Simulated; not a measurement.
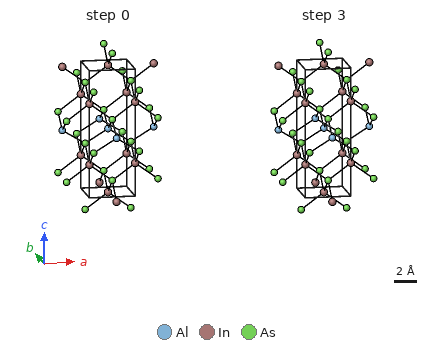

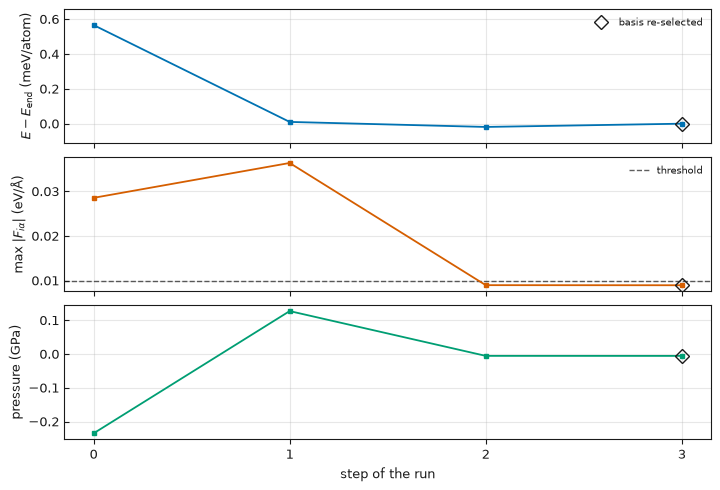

First and last geometry of a relaxation of a crystal of AlIn3As4 (a generated structure, set up in P-4m2), with the history of the run. The picture is a ball-and-stick view of the cell of the calculation, seen slightly off an axis.

Level of theory: DFT PBE, scalar-relativistic, plane waves, PAW. Settings: plane-wave cutoff 420 eV; k-point mesh 10 × 10 × 4; occupations gaussian; smearing width 0.1 eV; no spin polarisation; cell and atoms relaxed; force threshold 0.01 eV/Å; at most 80 steps.

> Did the run converge, and what did it change?

It converged. After 2 accepted moves (3 points after the start) the energy has fallen by 0.6 meV per atom. The largest force component goes from 0.029 to 0.0089 eV/Å. Pressure: −0.23 GPa at the start and −0.01 GPa at the end. The SCF was repeated once at an unchanged geometry on a basis and grid sized afresh for the cell, which shifted the energy by less than 0.05 meV per atom at most. The largest moves relative to the cell, 0.005 Å, are those of As atoms. By element the largest moves are As 0.005 Å, In 0.002 Å. Al stays in place. Cell: a = b 4.313 → 4.286 Å (−0.6 %), c 12.056 → 12.159 Å (+0.9 %). Volume −0.4 %. Near-neighbour distances that change, for instance: As–In 2.675 → 2.671 Å. The space group stays P-4m2 (No. 115).

Timing: the PBE cell relaxation behind this (8 atoms in its input) needed 4.4 min on one thread of Intel Xeon at 2.7 GHz, with a peak memory of 0.89 GiB. The command was `dft run input.yaml --threads 1 --pin off --max-ram 2560MiB --backend cpu --events-out ev --progress --plain --runs-dir out`. The host was shared with other jobs. The program was a development build.
